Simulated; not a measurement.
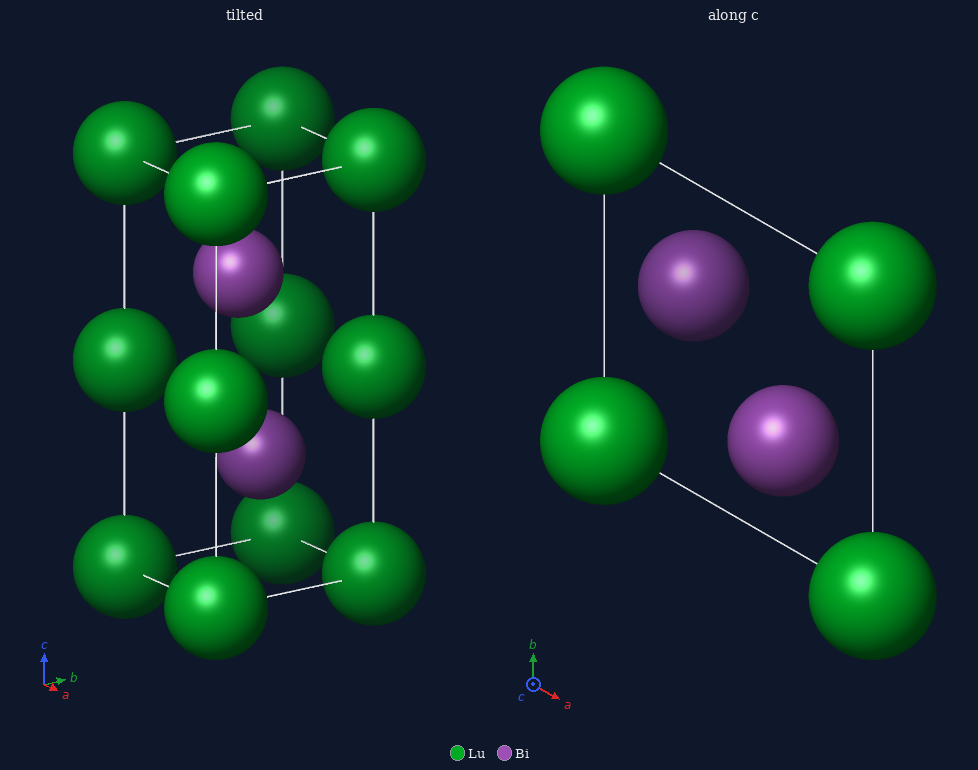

The structure above is drawn in spheres-only style and viewed slightly off an axis and along the c axis. Lines trace the edges of the conventional unit cell.

LuBi, nickel arsenide (NiAs) type, space group P6_3/mmc (No. 194), a = 4.412 Å, b = 4.412 Å, c = 7.358 Å, α = 90.00°, β = 90.00°, γ = 120.00°. It goes back to a structure type filled with these elements by a generator (whether the compound takes this form wasn't checked). Earlier steps of the study, as a rule a relaxation of our own, may have changed the cell and positions, so they can lie some per cent off the listed ones. An electronic-structure calculation with the program was run on it.

This one geometry was computed with an electronic-structure code (DFT, plane waves, PAW) at four levels of theory: r2SCAN, LDA, PBE with spin-orbit coupling and PBEsol.

Question: Which level gives the highest pressure at this volume, and what does that say about its equilibrium volume?

Answer: Highest: PBE with spin-orbit coupling (-0.3 GPa), which points to the largest equilibrium volume. Lowest, with the smallest volume: LDA (-4.6 GPa). Levels within 0.5 GPa of each other can't be told apart.

Question: How does the band gap change with the level of theory?

Answer: All levels give a metal.

Question: Collect the results in a table.

Answer:
| level | cutoff (eV) | k-mesh of the run's cell | gap (eV) | pressure (GPa) |
| --- | --- | --- | --- | --- |
| r2SCAN | 500 | 8×8×6 | metal | -1.0 |
| LDA | 420 | 8×8×6 | metal | -4.6 |
| PBE with spin-orbit coupling | 420 | 8×8×6 | metal | -0.3 |
| PBEsol | 420 | 8×8×6 | metal | -2.7 |

Gaps are taken on the k-mesh or band path of each run.

Wall-clock times with 4 atoms in the input: PBEsol single point, 9.4 s; LDA single point, 9.9 s; r2SCAN single point, 19 s; PBE single point with spin-orbit coupling, 97 s. They ran on 2 threads of Arm Neoverse V2. Launch command: `dft run input.yaml --threads 2 --pin off --max-ram 2662MiB --backend cpu --events-out ev --progress --plain --runs-dir out`. The times give a sense of scale, and aren't a controlled comparison. The hosts were shared, so the times are rough. The program was a development build.
